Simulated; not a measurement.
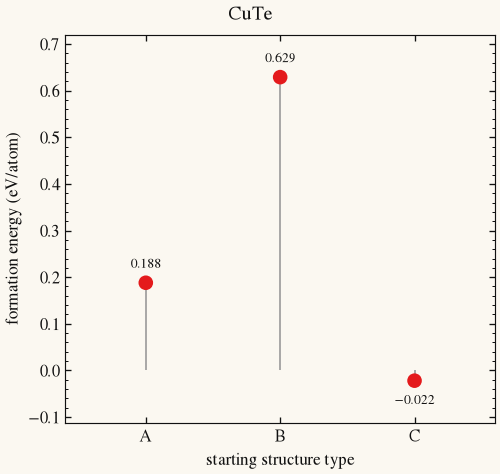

The figure shows the formation energy of each starting structure type for CuTe. The labels are replaced by letters. In alphabetical order the cases are: NaTl (B32); tungsten carbide type; zinc blende type.

Computed with an electronic-structure code: a formula put on the sites of a structure type, uncorrected energy per atom over the elements' standard states (H N O F Cl as gases), plane-wave PAW DFT, cell and atoms relaxed at 0 K and 0 GPa, spin start parallel or as listed, metals to 4 meV/atom. Level: PBE, no spin polarisation.

wave cutoff 420 eV.

The names give the starting types; a cell can relax into another structure.

> Which letter stands for which starting structure type?

A: tungsten carbide type (0.188 eV/atom); B: NaTl (B32) (0.629 eV/atom); C: zinc blende type (−0.022 eV/atom).

Timing: 3 timed runs behind this (PBE cell relaxation; inputs of 2 to 4 atoms) took 50 s to 6.3 min of wall time each, on one thread of Arm Neoverse V1. The hosts were shared with other jobs. The program was a development build.
